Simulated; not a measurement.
# NaF (001) on Nb(100): work function and capacitance, part 2 of 5

How does NaF (001) on Nb(100) act as a gate dielectric or work-function layer?

Plane-wave DFT, PBEsol, built-in PAW (set soft_1); PAW set soft_1 (the session's first sound run).

So far, work function, upper face (eV): step 2 (the bare metal) 3.69.

**3. Film on the metal, relaxed, 7 atoms, units 1**

System of this step: 1 unit of NaF (001) on Nb(100). The cell holds 7 atoms: 5 Nb, 1 Na and 1 F. Cell: a = 3.274 Å, b = 3.274 Å, c = 26.963 Å, α = 90.0°, β = 90.0°, γ = 90.0°. Regions: metal, 5 atoms (5 Nb); film, 2 atoms (1 Na and 1 F). Vacuum lies along c.

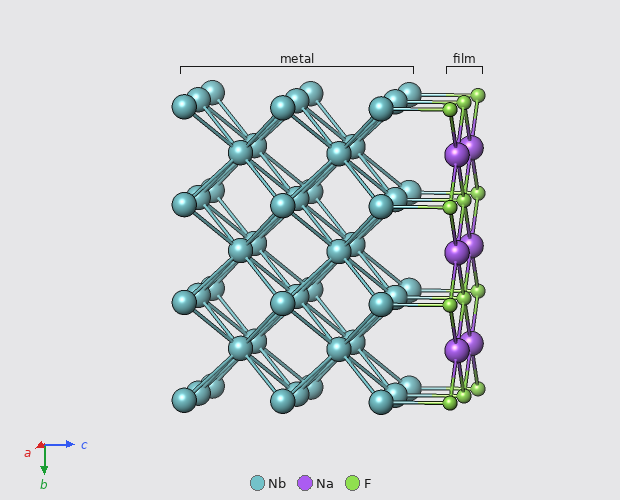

The cell of this step (niobium teal, sodium purple, fluorine green). 2×3×1 cells are drawn. Some periodic images of atoms are drawn too.

The structure is relaxed first, because levels and dipoles at a surface follow the positions of the outer atoms.

input.yaml reads:

```yaml
crystal:
  lattice:
    - [3.2739044, 0.0, 0.0]
    - [0.0, 3.2739044, 0.0]
    - [0.0, 0.0, 26.9625523248]
  atoms:
    - { symbol: Nb, position: [0.0, 0.0, 0.3337962924] }
    - { symbol: Nb, position: [0.5, 0.5, 0.3953821935] }
    - { symbol: Nb, position: [0.0, 0.0, 0.4569680946] }
    - { symbol: Nb, position: [0.5, 0.5, 0.5185539957] }
    - { symbol: Nb, position: [0.0, 0.0, 0.5801398969] }
    - { symbol: Na, position: [0.5, 0.5, 0.6662037076] }
    - { symbol: F, position: [0.0, 0.0, 0.6662037076] }
kpoints:
  mp_grid: { grid: [10, 10, 1] }
hamiltonian:
  xc: pbesol
  pseudopotentials: { kind: paw, paw: { folder: soft_1 }, xc_functional: pbe }
scf:
  occupations: { method: fermi_dirac, width: 0.1 }
  convergence: { dr2_threshold: 1.0e-09 }
efield:
  axis: 3
  dipole_correction: true
  ramp_position: 0.97
  ramp_width: 0.06
relax:
  f_tol: 0.01
  max_steps: 90
  constraints: [{ sites: [0, 1] }]
output:
  write_potential: true
  write_density: true
  volumetric_format: npy
```

Run with:

```console
$ dft run input.yaml --threads 4 --pin off --max-ram 8192MiB --backend cpu --events-out ev --progress --plain --runs-dir out
```

Numbers of over 12 decimals in the logs are rounded to 6 here.

The log of the run:

```text
[...]
Crystal: 7 atoms, lattice volume = 288.997 Å³
Basis set: ecut = 420 eV, 5699 PW (Γ), exchange–correlation on 48×48×384 points (8 copies of the dense FFT grid, shifted against one another)
Bands: 49, of which v1, the nominal top of the filled ones, is band 41 counted from 1 (40 counted from 0)
Symmetry: 8 space group operations
[...]
k-points: 21 of 100
[...]
SCF iter   1: F=—  HF=-24759.935306 eV  |F-HF|=—  |Δ(HF+E_count)|=         —  Δρ=6.45e-2  dr2=6.85e1  ethr=3.10e-3  p=0.000 e·Å  D=3.27e-7 V/Å  ΔV_dip=-0.00 eV  dr2_dipole=1.10e0  V_vac-E_F(+/−)=6.71/6.71 eV  ⟨swp⟩=9.4  Hψ=4818  notcnv=0
[...]
SCF iter  18: F=-24752.724395 eV  HF=-24752.724395 eV  |F-HF|=6.91e-11  |Δ(HF+E_count)|=  4.00e-11  Δρ=1.06e-7  dr2=1.25e-10  ethr=1.23e-12  p=0.125 e·Å  D=7.82e-2 V/Å  ΔV_dip=-2.11 eV  dr2_dipole=9.21e-12  V_vac-E_F(+/−)=1.73/3.84 eV  ⟨swp⟩=10.1  Hψ=6664  notcnv=0
SCF 1 converged in 18 iterations: F = -24752.724395 eV  dr2 = 1.25e-10
[...]
relax step   1: F+E_penalty+E_count = -24752.72439516 eV  Δ(F+E_penalty+E_count) = +0.000e0 eV  max|allowed force component| = 1.361e0 eV/Å  Δτ_max = 0.0000 Å  (18 SCF iters, accepted)
[...]
SCF iter   1: F=—  HF=-24753.045191 eV  |F-HF|=—  |Δ(HF+E_count)|=         —  Δρ=1.59e-2  dr2=6.42e0  ethr=3.10e-3  p=0.125 e·Å  D=7.82e-2 V/Å  ΔV_dip=-2.11 eV  dr2_dipole=1.19e0  V_vac-E_F(+/−)=1.82/3.93 eV  ⟨swp⟩=8.1  Hψ=3259  notcnv=0
[...]
SCF iter  12: F=-24752.806264 eV  HF=-24752.806264 eV  |F-HF|=3.46e-10  |Δ(HF+E_count)|=   4.39e-9  Δρ=3.54e-7  dr2=8.31e-10  ethr=1.23e-12  p=0.125 e·Å  D=7.80e-2 V/Å  ΔV_dip=-2.10 eV  dr2_dipole=3.21e-11  V_vac-E_F(+/−)=1.75/3.86 eV  ⟨swp⟩=7.0  Hψ=6823  notcnv=0
SCF 2 converged in 12 iterations: F = -24752.806264 eV  dr2 = 8.31e-10
relax step   2: F+E_penalty+E_count = -24752.80626408 eV  Δ(F+E_penalty+E_count) = -8.187e-2 eV  max|allowed force component| = 1.285e0 eV/Å  Δτ_max = 0.1946 Å  (12 SCF iters, accepted)
SCF iter   1: F=—  HF=-24753.122748 eV  |F-HF|=—  |Δ(HF+E_count)|=         —  Δρ=1.44e-2  dr2=5.78e0  ethr=3.10e-3  p=0.125 e·Å  D=7.80e-2 V/Å  ΔV_dip=-2.10 eV  dr2_dipole=1.16e0  V_vac-E_F(+/−)=1.75/3.85 eV  ⟨swp⟩=6.2  Hψ=2632  notcnv=0
[...]
SCF iter  13: F=-24752.907869 eV  HF=-24752.907869 eV  |F-HF|=5.09e-11  |Δ(HF+E_count)|=   2.60e-9  Δρ=1.49e-7  dr2=6.98e-10  ethr=1.23e-12  p=0.122 e·Å  D=7.62e-2 V/Å  ΔV_dip=-2.05 eV  dr2_dipole=3.66e-10  V_vac-E_F(+/−)=1.78/3.83 eV  ⟨swp⟩=9.1  Hψ=6299  notcnv=0
SCF 3 converged in 13 iterations: F = -24752.907869 eV  dr2 = 6.98e-10
relax step   3: F+E_penalty+E_count = -24752.90786891 eV  Δ(F+E_penalty+E_count) = -1.016e-1 eV  max|allowed force component| = 1.544e-1 eV/Å  Δτ_max = 0.1904 Å  (13 SCF iters, accepted)
[...]
relax step   4: F+E_penalty+E_count = -24752.91113628 eV  Δ(F+E_penalty+E_count) = -3.267e-3 eV  max|allowed force component| = 5.308e-2 eV/Å  Δτ_max = 0.0385 Å  (11 SCF iters, accepted)
[...]
relax step   5: F+E_penalty+E_count = -24752.91162257 eV  Δ(F+E_penalty+E_count) = -4.863e-4 eV  max|allowed force component| = 2.389e-2 eV/Å  Δτ_max = 0.0141 Å  (10 SCF iters, accepted)
[...]
relax step   6: F+E_penalty+E_count = -24752.91179062 eV  Δ(F+E_penalty+E_count) = -1.680e-4 eV  max|allowed force component| = 1.467e-2 eV/Å  Δτ_max = 0.0065 Å  (9 SCF iters, accepted)
SCF iter   1: F=—  HF=-24752.911746 eV  |F-HF|=—  |Δ(HF+E_count)|=         —  Δρ=2.36e-4  dr2=1.67e-3  ethr=1.78e-5  p=0.117 e·Å  D=7.34e-2 V/Å  ΔV_dip=-1.98 eV  dr2_dipole=4.03e-4  V_vac-E_F(+/−)=1.85/3.83 eV  ⟨swp⟩=2.0  Hψ=1664  notcnv=0
[...]
SCF iter   9: F=-24752.911873 eV  HF=-24752.911873 eV  |F-HF|=2.44e-10  |Δ(HF+E_count)|=  4.26e-10  Δρ=1.46e-7  dr2=2.14e-10  ethr=1.23e-12  p=0.114 e·Å  D=7.16e-2 V/Å  ΔV_dip=-1.93 eV  dr2_dipole=4.33e-11  V_vac-E_F(+/−)=1.90/3.83 eV  ⟨swp⟩=9.2  Hψ=6426  notcnv=0
SCF 7 converged in 9 iterations: F = -24752.911873 eV  dr2 = 2.14e-10
relax step   7: F+E_penalty+E_count = -24752.91187291 eV  Δ(F+E_penalty+E_count) = -8.230e-5 eV  max|allowed force component| = 1.187e-3 eV/Å  Δτ_max = 0.0069 Å  (9 SCF iters, accepted)
NSCF: frozen V_eff on 21 k-points
[...]
SCF converged after 9 iterations
Free energy (F): -24752.911873 eV
[...]
Internal energy: -24752.689772 eV  (E = F + TS)
E sigma→0 (E₀):  -24752.800823 eV
Entropy (-TS):   -0.222101 eV (-31.729 meV/atom)
Fermi energy:    4.541777 eV
Dipole field:    D = 0.071592 V/Å  (p = 0.114340 e·Å, saw-weighted, corrected)
Work function:   Φ+ = 1.9045 eV   Φ− = 3.8350 eV
[...]
--- Forces (eV/Å), atoms counted from 1 ---
  atom   1  Nb     0.00000000     0.00000000     1.49227888
  atom   2  Nb     0.00000000     0.00000000    -1.49149820
  atom   3  Nb     0.00000000     0.00000000    -0.00118702
  atom   4  Nb    -0.00000000     0.00000000     0.00022781
  atom   5  Nb    -0.00000000     0.00000000    -0.00045717
  atom   6  Na     0.00000000     0.00000000     0.00089335
  atom   7  F      0.00000000     0.00000000    -0.00027287
  max |Σ_I F_I| component: 1.52e-5 eV/Å
--- Band table (eV; the first three rows and the last of 21) ---
  k-point 0: bands = [... 37 lower, 4.6497, 4.7373, 4.7373, 4.7816, 4.9455, 4.9455, 5.3100, 5.4395, ... 4 higher]
  k-point 1: bands = [... 37 lower, 4.3814, 4.5133, 4.5734, 4.6429, 4.9238, 5.0556, 5.1269, 5.1946, ... 4 higher]
  k-point 2: bands = [... 37 lower, 3.9667, 4.0867, 4.4550, 4.6074, 4.8579, 4.9188, 5.1558, 5.5361, ... 4 higher]
  k-point 20: bands = [... 37 lower, 3.5453, 3.5453, 4.7316, 4.7316, 6.7152, 6.7152, 6.8479, 7.5200, ... 4 higher]
--- Relaxed structure (7 steps of the walk, 7 accepted, 0 SCFs on fresh bases) ---
  F+E_penalty+E_count = -24752.91187291 eV   max|allowed force component| = 1.187e-3 eV/Å
  atoms:
    - { symbol: Nb, position: [0.0, 0.0, 0.3337962924] }
    - { symbol: Nb, position: [0.5, 0.5, 0.3953821935] }
    - { symbol: Nb, position: [0, 0.0, 0.455213] }
    - { symbol: Nb, position: [0.5, 0.5, 0.518421] }
    - { symbol: Nb, position: [0, 0.0, 0.571077] }
    - { symbol: Na, position: [0.5, 0.5, 0.659644] }
    - { symbol: F, position: [0, 0.0, 0.656693] }
```

Run time: 65 s. Hardware: 4 threads of Arm Neoverse V1, shared host; peak memory 0.77 GiB; 4.2 min of CPU time.

This run has no spin polarisation although its electron count is odd.

Relaxation path:

```csv
step,energy less that of the first step (eV),largest force component (eV/Å)
1,0.0000,1.3610
2,-0.0819,1.2854
3,-0.1835,0.1544
4,-0.1867,0.0531
5,-0.1872,0.0239
6,-0.1874,0.0147
7,-0.1875,0.0012
```

Forces are held to the 8 operations that the run works with; a distortion that breaks them can't arise in this run.

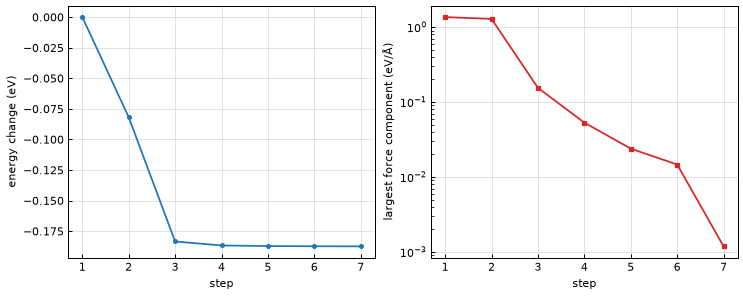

Energy and largest force along the relaxation.

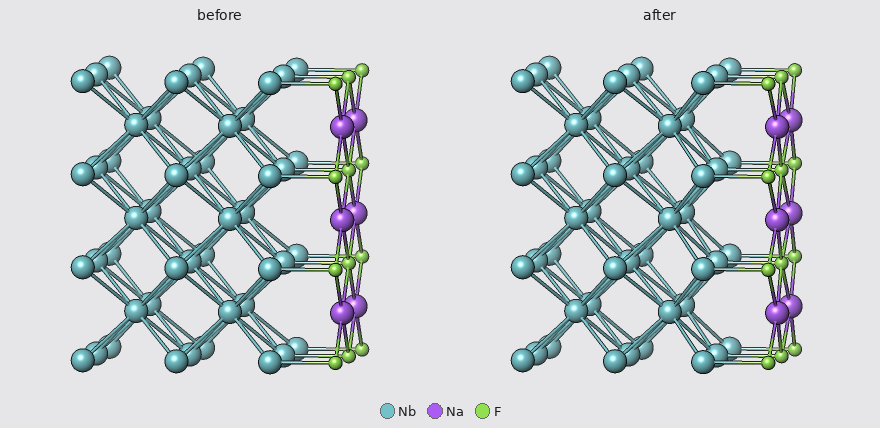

The structure before and after the relaxation, drawn at the same scale.

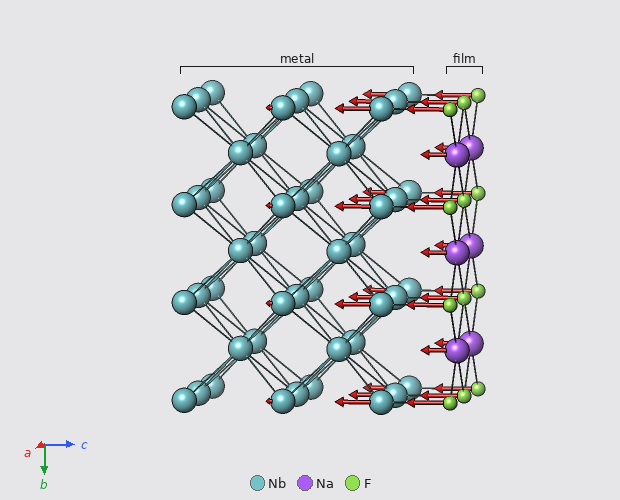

Displacements in the relaxation, exaggerated; the longest in the cell stands for 0.26 Å. 2×3×1 cells are drawn. Some periodic images of atoms are drawn too.

The atoms that moved most (Å):

```csv
atom,dx,dy,dz,length
F7,0.000,0.000,-0.256,0.256
Nb5,0.000,0.000,-0.244,0.244
Na6,0.000,0.000,-0.177,0.177
Nb3,0.000,0.000,-0.047,0.047
```

Numbers from this step:

```
energy at zero smearing        : -24752.8008 eV
work function, upper face      : 1.905 eV
dipole along the normal        : 0.1143 e·Å
step between the vacuum levels : -1.931 eV
```

Running mean over 1.661 and then 2.315 Å of the planar mean; the ramp of the sawtooth is left out. The electron's electrostatic potential energy less the Fermi level by z:

```csv
z (Å),electron's electrostatic potential energy less the Fermi level (eV)
4,3.83
6,3.59
8,-3.17
10,-10.5
12,-10.7
14,-11.4
16,-7.64
18,-4.94
20,1.15
22,1.83
```

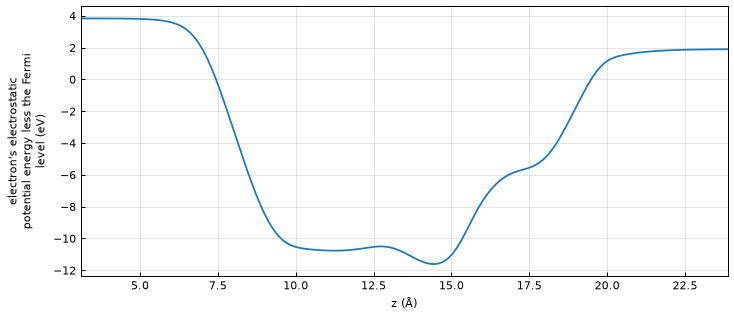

Electron's electrostatic potential energy less the Fermi level, plotted against z.

The relaxation took 7 steps and lowered the energy by 0.19 eV; the largest force on the free atoms ends at 0.0012 eV/Å.

The work function is now 1.90 eV, -1.79 eV from the bare metal.

**4. Single point, 7 atoms, units 1, field 0.1 V/Å**

A sawtooth potential applies the field, turning back in the middle of the vacuum. With the dipole correction the typed value is the field outside the slab. The induced dipole is small, so the SCF threshold is tight.

input.yaml, the sections that differ from step 3:

```yaml
crystal:
  lattice:
    - [3.2739044, 0.0, 0.0]
    - [0.0, 3.2739044, 0.0]
    - [0.0, 0.0, 26.9625523248]
  atoms:
    - { symbol: Nb, position: [0.0, 0.0, 0.3337962924] }
    - { symbol: Nb, position: [0.5, 0.5, 0.3953821935] }
    - { symbol: Nb, position: [0.0, 0.0, 0.4552134174] }
    - { symbol: Nb, position: [0.5, 0.5, 0.5184207387] }
    - { symbol: Nb, position: [0.0, 0.0, 0.5710769666] }
    - { symbol: Na, position: [0.5, 0.5, 0.6596436154] }
    - { symbol: F, position: [0.0, 0.0, 0.656693036] }
scf:
  occupations: { method: fermi_dirac, width: 0.1 }
  convergence: { dr2_threshold: 1.0e-10 }
efield:
  axis: 3
  dipole_correction: true
  ramp_position: 0.97
  ramp_width: 0.06
  amplitude: 0.1
# kpoints, hamiltonian, output: as in step 3
# relax: removed
```

The log of the run:

```text
[...]
Crystal: 7 atoms, lattice volume = 288.997 Å³
Basis set: ecut = 420 eV, 5699 PW (Γ)
Bands: 49, of which v1, the nominal top of the filled ones, is band 41 counted from 1 (40 counted from 0)
Symmetry: 8 space group operations
[...]
k-points: 21 of 100
[...]
SCF iter   1: F=—  HF=-24760.039291 eV  |F-HF|=—  |Δ(HF+E_count)|=         —  Δρ=6.32e-2  dr2=6.95e1  ethr=3.10e-3  p=0.071 e·Å  D=4.44e-2 V/Å  ΔV_dip=-1.20 eV  dr2_dipole=4.73e0  V_vac-E_F(+/−)=7.55/6.28 eV  ⟨swp⟩=9.5  Hψ=4882  notcnv=0
[...]
SCF iter  19: F=-24752.928011 eV  HF=-24752.928011 eV  |F-HF|=1.82e-10  |Δ(HF+E_count)|=  7.06e-10  Δρ=9.44e-8  dr2=8.71e-11  ethr=1.00e-12  p=0.204 e·Å  D=1.28e-1 V/Å  ΔV_dip=-3.45 eV  dr2_dipole=3.43e-11  V_vac-E_F(+/−)=2.27/3.25 eV  ⟨swp⟩=11.9  Hψ=4759  notcnv=0
SCF 1 converged in 19 iterations: F = -24752.928011 eV  dr2 = 8.71e-11
[...]
SCF converged after 19 iterations
Free energy (F): -24752.928011 eV
[...]
Internal energy: -24752.706497 eV  (E = F + TS)
E sigma→0 (E₀):  -24752.817254 eV
Entropy (-TS):   -0.221514 eV (-31.645 meV/atom)
Fermi energy:    4.582101 eV
Dipole field:    D = 0.127952 V/Å  (p = 0.204352 e·Å, saw-weighted, corrected)
Work function:   not extracted (applied field tilts the vacuum); planar V_es + V_field profile in the machine report
[...]
--- Band table (eV; the first three rows and the last of 21) ---
  k-point 0: bands = [... 37 lower, 4.6654, 4.7777, 4.7777, 4.8218, 4.9857, 4.9857, 5.3503, 5.4799, ... 4 higher]
  k-point 1: bands = [... 37 lower, 4.4182, 4.5535, 4.6203, 4.6942, 4.9642, 5.0924, 5.1671, 5.2339, ... 4 higher]
  k-point 2: bands = [... 37 lower, 4.0069, 4.1227, 4.4921, 4.6478, 4.8983, 4.9657, 5.2263, 5.5655, ... 4 higher]
  k-point 20: bands = [... 37 lower, 3.5850, 3.5850, 4.7714, 4.7714, 6.7534, 6.7534, 6.8869, 7.5594, ... 4 higher]
```

Wall time 21 s (4 threads); peak memory 0.77 GiB; 80 s of CPU time.

Reading the cycles: dr2 is the Hartree energy of the density residual (eV), the measure of convergence; HF is the Harris–Foulkes estimate of the energy, which meets the free energy F at convergence.

This step gave:

| Quantity | Value |
| --- | --- |
| energy at zero smearing | -24752.8173 eV |
| dipole along the normal | 0.2044 e·Å |

The dipole is 0.204 e·Å.

**5. Atoms held, 7 atoms, units 1, field -0.1 V/Å**

Changes to input.yaml since step 4:

```diff
@@ -26,3 +26,3 @@
   ramp_width: 0.06
-  amplitude: 0.1
+  amplitude: -0.1
 output:
```

The log of the run:

```text
[...]
Crystal: 7 atoms, lattice volume = 288.997 Å³
Basis set: ecut = 420 eV, 5699 PW (Γ)
Bands: 49, of which v1, the nominal top of the filled ones, is band 41 counted from 1 (40 counted from 0)
Symmetry: 8 space group operations
[...]
k-points: 21 of 100
[...]
SCF iter   1: F=—  HF=-24760.058055 eV  |F-HF|=—  |Δ(HF+E_count)|=         —  Δρ=6.31e-2  dr2=6.95e1  ethr=3.10e-3  p=-0.071 e·Å  D=-4.45e-2 V/Å  ΔV_dip=1.20 eV  dr2_dipole=4.50e0  V_vac-E_F(+/−)=6.26/7.54 eV  ⟨swp⟩=9.3  Hψ=4904  notcnv=0
[...]
SCF iter  23: F=-24752.905185 eV  HF=-24752.905185 eV  |F-HF|=7.28e-12  |Δ(HF+E_count)|=  3.35e-10  Δρ=5.20e-8  dr2=2.18e-11  ethr=1.00e-12  p=0.023 e·Å  D=1.45e-2 V/Å  ΔV_dip=-0.39 eV  dr2_dipole=1.91e-12  V_vac-E_F(+/−)=1.50/4.37 eV  ⟨swp⟩=11.2  Hψ=3859  notcnv=0
WARN: efield: at this solve's end the planar-averaged density reaches 1.19e-5 e/Å³ inside the ramp window [0.9329, 0.0671] (bound 1e-5 e/Å³); the window's nearer edge stands 7.19 Å from this solve's nearest atom along the axis. Its free energy, forces, stress, dipole, levels and responses can be off, and this figure does not tell by how much. A short vacuum, a low `basis.ecutwfc` or `basis.ecutrho_ratio` and negative occupations (`scf.occupations.method`) can put density there. See the manual's quickstart, § The vacuum guard
SCF 1 converged in 23 iterations: F = -24752.905185 eV  dr2 = 2.18e-11
[...]
SCF converged after 23 iterations
Free energy (F): -24752.905185 eV
[...]
Internal energy: -24752.682660 eV  (E = F + TS)
E sigma→0 (E₀):  -24752.793922 eV
Entropy (-TS):   -0.222524 eV (-31.789 meV/atom)
Fermi energy:    4.496176 eV
Dipole field:    D = 0.014472 V/Å  (p = 0.023113 e·Å, saw-weighted, corrected)
Work function:   not extracted (applied field tilts the vacuum); planar V_es + V_field profile in the machine report
[...]
Vacuum region:   at the solve's end the planar-averaged density reaches 1.19e-5 e/Å³ inside the ramp window [0.9329, 0.0671] (bound 1e-5 e/Å³)
[...]
--- Band table (eV; the first three rows and the last of 21) ---
  k-point 0: bands = [... 37 lower, 4.6295, 4.6916, 4.6916, 4.7361, 4.9000, 4.9000, 5.2645, 5.3938, ... 4 higher]
  k-point 1: bands = [... 37 lower, 4.3379, 4.4677, 4.5184, 4.5941, 4.8781, 5.0134, 5.0814, 5.1505, ... 4 higher]
  k-point 2: bands = [... 37 lower, 3.9212, 4.0455, 4.4128, 4.5618, 4.8122, 4.8658, 5.0848, 5.5018, ... 4 higher]
  k-point 20: bands = [... 37 lower, 3.5001, 3.5001, 4.6865, 4.6865, 6.6714, 6.6714, 6.8039, 7.4754, ... 4 higher]
```

Wall time 23 s (4 threads); peak memory 0.77 GiB.

Numbers from this step:

```yaml
energy_at_zero_smearing: -24752.7939 eV
dipole_along_the_normal: 0.02311 e·Å
```

The dipole is 0.0231 e·Å.

(Part 2 of 5 ends here.)

[Logs are printed without paths, hosts, clocks, repeated set-up lines and the standing remarks that a program may print on its own settings, such as how far it seeks lower states.]

[Hosts, paths, dates, database ids (printed as entryN), source tags and the programs' standing remarks are cut or masked in the printed files.]

[Maps of the electrostatic potential energy from the program leave out the sawtooth potential of an applied field or a dipole correction, so their vacuum need not be flat; planar profiles and work functions include it.]
